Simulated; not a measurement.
System: ZnIn2Te4.

Input file:

```
crystal:
  lattice:
    - [-3.1220623913, 3.1220623913, 6.1583025025]
    - [3.1220623913, -3.1220623913, 6.1583025025]
    - [3.1220623913, 3.1220623913, -6.1583025025]
  atoms:
    - { symbol: Zn, position: [0.0, 0.0, 0.0] }
    - { symbol: In, position: [0.25, 0.75, 0.5] }
    - { symbol: In, position: [0.75, 0.25, 0.5] }
    - { symbol: Te, position: [0.3700724601, 0.8455197633, 0.0] }
    - { symbol: Te, position: [0.8455197633, 0.3700724601, 0.0] }
    - { symbol: Te, position: [0.1544802367, 0.1544802367, 0.5245526968] }
    - { symbol: Te, position: [0.6299275399, 0.6299275399, 0.4754473032] }
basis:
  ecutwfc: 420
kpoints:
  mp_grid: { grid: [8, 8, 8] }
hamiltonian:
  xc: pbe
scf:
  occupations: { method: gaussian, width: 0.02 }
output:
  forces: true
  stress: true
  eigenvalues: true
  write_density: true
  write_potential: true
  elf: true
  volumetric_format: npy
relax:
  adjacent_minimum: "off"
  f_tol: 0.01
  max_steps: 30
  cell: { stress_tol: 0.1, fix: [volume] }
```

Launched as:

```sh
dft run input.yaml --threads 1 --pin off --max-ram 2560MiB --backend cpu --events-out ev --progress --plain --runs-dir out
```

Below, planes, directions and counts refer to the conventional cell (a = 6.24 Å, b = 6.24 Å, c = 12.33 Å, α = 90.00°, β = 90.00°, γ = 90.00°).

The fields are those of the relaxed geometry.

Space group I-42m; a structure from a database of computed crystals, not necessarily the ambient phase; a generated structure, not necessarily the stable one; changed on purpose from its base cell (volume × 0.97, shape and atoms relaxed).

The calculation used DFT PBE, scalar-relativistic, plane waves, PAW.

### What can the converged valence pseudo-density and electron localisation function tell about the bonding?

Zn–Te (2.68 Å): ρ at the midpoint is about 0.39 e/Å³; the ELF peaks at about 0.70 in the valence shell of Te, 1.2 Å from its nucleus, and is about 0.65 at the midpoint.

### Metal or insulator at this level of theory?

It is gapped, with a Kohn–Sham gap of 0.65 eV on the k-point mesh (the band edges may lie off the mesh, which would make the gap smaller).

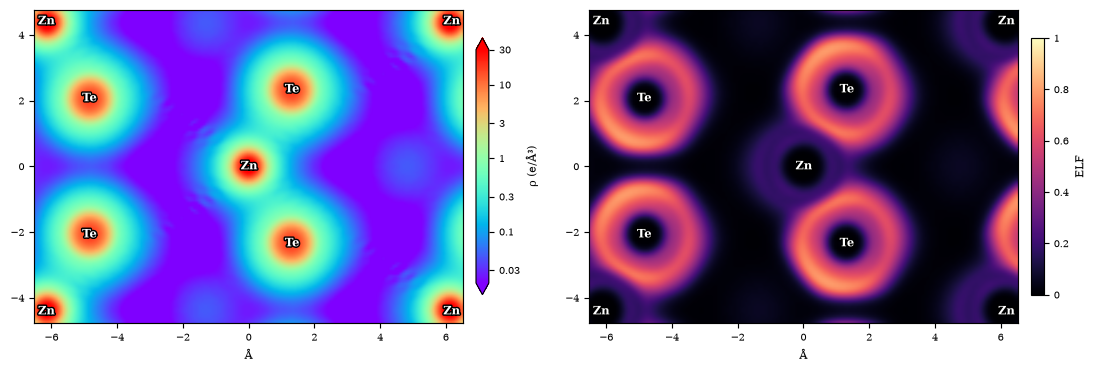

Computed valence pseudo-density and electron localisation function on the (110) plane of the conventional cell, in this order. 

Timing: the PBE fixed-volume relaxation behind this (7 atoms in its input) took 2.9 min (wall time) on one thread of Intel Xeon 6975P-C (Granite Rapids), with a peak memory of 0.98 GiB. The host was shared with other jobs. The program was a development build.
